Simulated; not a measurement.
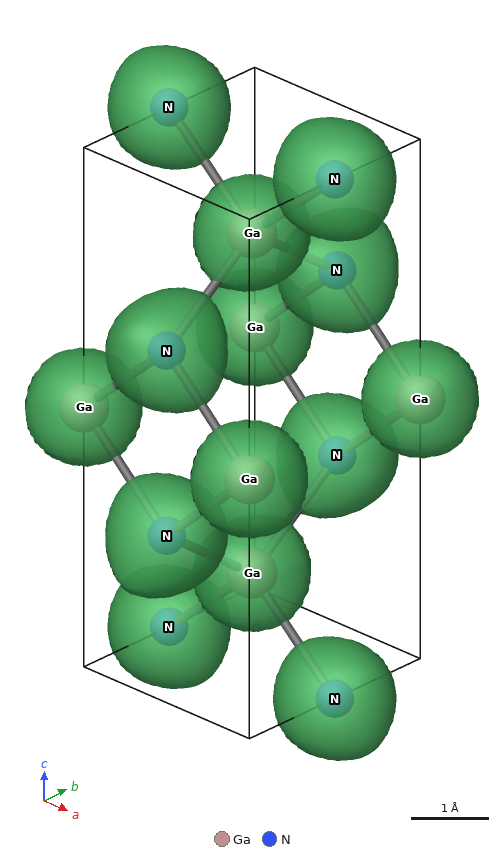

Figure. GaN. Isosurface of the valence charge density (pseudo) at 0.8 e/Å³ (green), seen at an oblique angle. Sticks mark near contacts.

Space group Pmmm; a structure generated by program, which may or may not match a known phase.

Method: DFT PBE, scalar-relativistic, plane waves, PAW.

Core electrons are frozen (PAW), and the valence fields are smoothed inside the atomic spheres.

```xyz
6
Lattice="2.9946 0.0000 0.0000 0.0000 3.2107 0.0000 0.0000 0.0000 7.5884" Properties=species:S:1:pos:R:3 pbc="T T T"
Ga    1.4973    1.6053    1.3070
Ga    1.4973    1.6053    6.2815
Ga    0.0000    0.0000    3.7942
N     1.4973    0.0000    2.4424
N     0.0000    1.6053    0.0000
N     1.4973    0.0000    5.1460
```

How is the density connected at this value?

Answer. At this value the density breaks into separate islands; it holds about 70 % of the electrons treated as valence (semicore included). It bridges none of the near contacts. It is pinched off along the shortest Ga–N (1.97 Å) and Ga–N (2.02 Å) contacts. On the grid the lowest density along these lines, outside the cores, is 0.7 e/Å³ (Ga–N, 1.97 Å) and 0.64 e/Å³ (Ga–N, 2.02 Å).

Metal or insulator at this level of theory?

Answer. It has no gap at the Fermi level in this calculation.

Timing: the PBE cell relaxation behind this (6 atoms in its input) took 2.2 min of wall time on one thread of Arm Neoverse V1, with a peak memory of 0.6 GiB. Launch command: `dft run input.yaml --threads 1 --pin off --max-ram 2560MiB --backend cpu --events-out ev --progress --plain --runs-dir out`. The host was shared with other jobs. The program was a development build.
